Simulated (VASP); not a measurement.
# CuI: 7 runs along one coordinate

System: CuI (Pm-3m, 2 atoms in the cell).
Method: Kohn-Sham DFT of a periodic cell, PBE, VASP PAW PBE potentials, recommended, no spin polarisation (VASP 6.6.1).

The 7 runs differ only in the geometry, by an even scaling of the cell at fixed fractional positions. The structure was built on a prototype by a generator; it need not be a known phase.

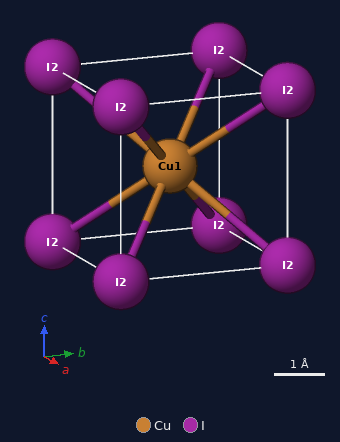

Figure 1. The structure of run 4 (ball-and-stick view of the cell of the calculation, seen slightly off an axis; atoms are numbered from 1 in the order of the input).

## INCAR of run 4
```
SYSTEM = CuI
PREC = Accurate
ENCUT = 520
EDIFF = 1E-7
ISMEAR = -1
SIGMA = 0.05
LREAL = .False.
LASPH = .True.
NELM = 80
ALGO = Normal
ISIF = 2
LWAVE = .False.
LCHARG = .False.
GGA = PE
NBANDS = 16
```

## KPOINTS of run 4
```
regular mesh
0
Gamma
  7 7 7
  0 0 0
```

## POSCAR of run 4
```
CuI
1.0
    3.6525900000      0.0000000000      0.0000000000
    0.0000000000      3.6525900000      0.0000000000
    0.0000000000      0.0000000000      3.6525900000
Cu I
1 1
Direct
    0.5000000000      0.5000000000      0.5000000000
    0.0000000000      0.0000000000      0.0000000000
```

Command:
```bash
cat potpaw_PBE.64/Cu/POTCAR potpaw_PBE.64/I/POTCAR > POTCAR
mpirun -np 1 vasp_std > vasp.out
```

Lattice vectors (Å) and fractional positions of run 4:
```
   3.652590    0.000000    0.000000
   0.000000    3.652590    0.000000
   0.000000    0.000000    3.652590
Cu  0.500000  0.500000  0.500000
I   0.000000  0.000000  0.000000
```

Run 6 differs from it as follows:
```diff
-    3.6525900000      0.0000000000      0.0000000000
-    0.0000000000      3.6525900000      0.0000000000
-    0.0000000000      0.0000000000      3.6525900000
+    3.7006559068      0.0000000000      0.0000000000
+    0.0000000000      3.7006559068      0.0000000000
+    0.0000000000      0.0000000000      3.7006559068
```

## Results, with one run withheld

```csv
run,volume per atom (Å³),"free energy per atom, from the lowest run given (meV)",pressure (GPa)
1,22.903,9.61,2.18
2,23.391,4.16,1.36
3,23.878,1.02,0.64
4,24.365,0.00,−0.01
5,24.853,0.91,−0.60
6,25.340,?,?
7,25.827,7.88,−1.64
```

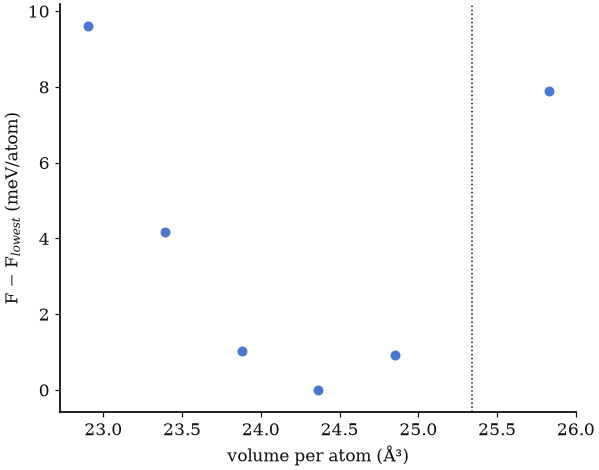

Figure 2. Free energy per atom of the runs given; the dotted line marks run 6.

Fit the runs given and predict run 6.

A cubic polynomial in V^(−2/3) (the Birch–Murnaghan form), fitted to the 6 runs given, misses them by under 0.01 meV per atom. With x = V^(−2/3) − 0.11962 Å⁻², it reads F = 0.16628 + 505.75 x + 3.8177e+05 x² − 9.1133e+05 x³ (meV per atom). At run 6 it gives 3.59 meV per atom, and the run itself gives 3.60. The slope of the fit gives a pressure −dF/dV of −1.15 GPa there, and the run prints −1.12 GPa. The fit has its minimum at 24.373 Å³ per atom, where V d²F/dV² gives 31.7 GPa: the bulk modulus at this level, since symmetry fixes the shape and the positions.

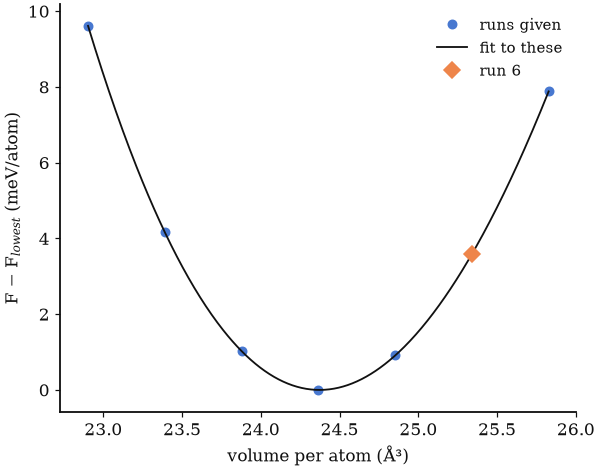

Figure 3. The fit and the withheld run.

## OSZICAR and lines of OUTCAR (run 6)
```
N       E                     dE             d eps       ncg     rms          rms(c)
DAV:   1     0.864645070054E+02    0.86465E+02   -0.73847E+03   640   0.120E+03
DAV:   2     0.102161540595E+01   -0.85443E+02   -0.78400E+02   672   0.223E+02
DAV:   3    -0.429743260522E+01   -0.53190E+01   -0.51450E+01   864   0.567E+01
DAV:   4    -0.442296383663E+01   -0.12553E+00   -0.12547E+00   768   0.826E+00
DAV:   5    -0.442845885624E+01   -0.54950E-02   -0.54948E-02   952   0.192E+00    0.645E+00
DAV:   6    -0.436002978066E+01    0.68429E-01   -0.28928E+00   776   0.440E+01    0.468E+00
DAV:   7    -0.413031757831E+01    0.22971E+00   -0.92123E-01   800   0.289E+01    0.204E+00
DAV:   8    -0.413130814571E+01   -0.99057E-03   -0.61490E-02   864   0.297E+00    0.858E-01
DAV:   9    -0.412857157622E+01    0.27366E-02   -0.59531E-03   840   0.210E+00    0.351E-01
DAV:  10    -0.412830484163E+01    0.26673E-03   -0.13638E-03   984   0.452E-01    0.952E-02
DAV:  11    -0.412832123350E+01   -0.16392E-04   -0.43647E-05   848   0.634E-02    0.596E-02
DAV:  12    -0.412830465616E+01    0.16577E-04   -0.57450E-05   760   0.175E-01    0.710E-03
DAV:  13    -0.412830505067E+01   -0.39451E-06   -0.25670E-06   992   0.205E-02    0.344E-03
DAV:  14    -0.412830499388E+01    0.56792E-07   -0.11598E-07   544   0.572E-03
   1 F= -.41283050E+01 E0= -.41226213E+01  d E =-.113675E-01
[... from OUTCAR:]
  free energy    TOTEN  =        -4.12830499 eV
  energy without entropy =       -4.11693752  energy(sigma->0) =       -4.12262126
 E-fermi :   5.2118     XC(G=0):  -9.7542     alpha+bet :-10.1229
  free  energy   TOTEN  =        -4.1283049939 eV
  energy  without entropy=       -4.1169375169  energy(sigma->0) =       -4.12262126
```

Cost: 6 timed runs behind this (PBE equation of state; inputs of 2 atoms) needed 14 to 15 s of wall time each (median 14 s), on one MPI rank of Intel Xeon Platinum 8259CL (Skylake/Cascade Lake). The hosts were shared with other jobs.
